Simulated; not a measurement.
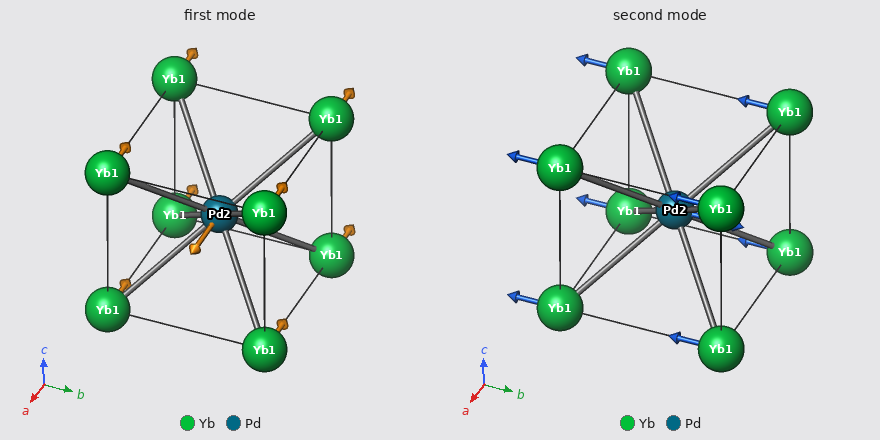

The system is YbPd (Pm-3m, No. 221; 2 atoms in the cell); the picture shows the reference structure; its two panels give the patterns of the first and the second mode as arrows. The energy is mapped over two normal modes frozen in (zone-centre modes of the 2-atom cell of this scan). First axis: amplitude of mode 4 (116 cm⁻¹), largest displacement. Second axis: amplitude of mode 5 (116 cm⁻¹), largest displacement. Nothing is relaxed (the cell and all other modes fixed). The grid has 11 × 11 points; 21 points were computed and 100 follow by symmetry. Points are written as (first, second). All energies are given in eV per cell relative to the lowest grid point. Method: DFT PBEsol, scalar-relativistic, plane waves, PAW. Settings: cutoff 420 eV, k-mesh 14×14×14, gaussian smearing 0.15 eV, no spin polarisation.

Its coordinates:

```xyz
2
Lattice="3.4281 0.0000 0.0000 0.0000 3.4281 0.0000 0.0000 0.0000 3.4281" Properties=species:S:1:pos:R:3 pbc="T T T"
Yb    0.0000    0.0000    0.0000
Pd    1.7140    1.7140    1.7140
```

Range: amplitude of mode 4 (116 cm⁻¹), largest displacement from −0.266 to 0.266 Å; amplitude of mode 5 (116 cm⁻¹), largest displacement from −0.266 to 0.266 Å.

> What landscape does the calculation give?

The lowest grid point is at (0.000 Å, 0.000 Å). No other kind of well shows on this grid. The highest grid point, (−0.266 Å, −0.266 Å), lies 0.741 eV above the lowest.

```tsv
second ↓, first →	−0.266	−0.213	−0.160	−0.106	−0.053	0.000	0.053	0.106	0.160	0.213	0.266
0.266	0.741	0.583	0.461	0.374	0.323	0.305	0.323	0.374	0.461	0.583	0.741
0.213	0.583	0.443	0.334	0.257	0.210	0.195	0.210	0.257	0.334	0.443	0.583
0.160	0.461	0.334	0.235	0.165	0.123	0.109	0.123	0.165	0.235	0.334	0.461
0.106	0.374	0.257	0.165	0.100	0.061	0.048	0.061	0.100	0.165	0.257	0.374
0.053	0.323	0.210	0.123	0.061	0.024	0.012	0.024	0.061	0.123	0.210	0.323
0.000	0.305	0.195	0.109	0.048	0.012	0.000	0.012	0.048	0.109	0.195	0.305
−0.053	0.323	0.210	0.123	0.061	0.024	0.012	0.024	0.061	0.123	0.210	0.323
−0.106	0.374	0.257	0.165	0.100	0.061	0.048	0.061	0.100	0.165	0.257	0.374
−0.160	0.461	0.334	0.235	0.165	0.123	0.109	0.123	0.165	0.235	0.334	0.461
−0.213	0.583	0.443	0.334	0.257	0.210	0.195	0.210	0.257	0.334	0.443	0.583
−0.266	0.741	0.583	0.461	0.374	0.323	0.305	0.323	0.374	0.461	0.583	0.741
```

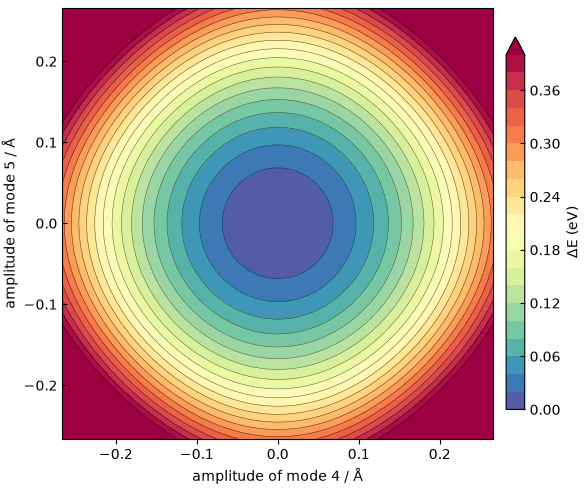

The picture shows filled contours, one colour for all values above the top of the scale. Between grid points the surface is interpolated.

The whole map (21 points run) took 14 min on 2 threads of Arm Neoverse V1, with other jobs on the host.
